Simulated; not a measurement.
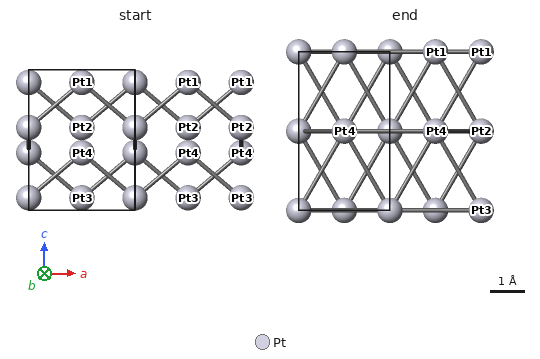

The structure of solid Pt (built on the black phosphorus_64 type) (coarse preliminary run) before (left) and after (right) a relaxation, at one scale.

The picture is a ball-and-stick view of the conventional cell (2 times the calculation's cell), repeated 2 × 1 × 1 with one cell outlined, seen along the b axis. Lengths and directions refer to the drawn axes.

Case: black phosphorus type (Cmce, No. 64).

All numbers below come from DFT r2SCAN, scalar-relativistic, plane waves, PAW. (plane-wave cutoff 500 eV; k-point mesh 6 × 6 × 4; occupations gaussian; smearing width 0.1 eV; no spin polarisation; cell and atoms relaxed; force threshold 0.04 eV/Å; at most 70 steps)

> What changed between the two?

The energy falls by 17.774 eV per cell of the calculation in 7 accepted moves (8 points after the start). The largest force component goes from 16 to 0.0076 eV/Å. Pressure: 146.66 GPa at the start and −0.30 GPa at the end. The SCF was repeated once at an unchanged geometry on a basis and grid sized afresh for the cell, which shifted the energy by 0.8 meV per cell of the calculation at most. The largest moves relative to the cell, 0.53 Å, are those of Pt1, Pt2, Pt3 and Pt4. Pt2 goes along [0 −1 −3]. The drawn cell changes as follows: a 3.159 → 2.711 Å (−14.2 %), b 10.020 → 9.970 Å (−0.5 %), c 4.180 → 4.714 Å (+12.8 %); the volume changes by −3.7 %. Among the contacts that change: Pt1–Pt3 3.513 → 2.745 Å, Pt1–Pt2 2.070 → 2.719 Å, Pt1–Pt2 (another image) 3.252 → 2.719 Å, Pt1–Pt3 (another image) 2.103 → 2.598 Å. New near contacts form: Pt1–Pt3 (3.51 → 2.74 Å), Pt2–Pt4 (3.51 → 2.74 Å). Bond angles that change, for instance: Pt2–Pt1–Pt2 99.5° → 59.8°, Pt2–Pt1–Pt3 103.4° → 90.0°. The space group (tolerance 0.01 Å) goes from Cmce (No. 64) to Fmmm (No. 69). The run took about 80 core-seconds on a shared host.

Limits of the set-up: the k-point mesh may be coarse for a cell with partly filled bands.
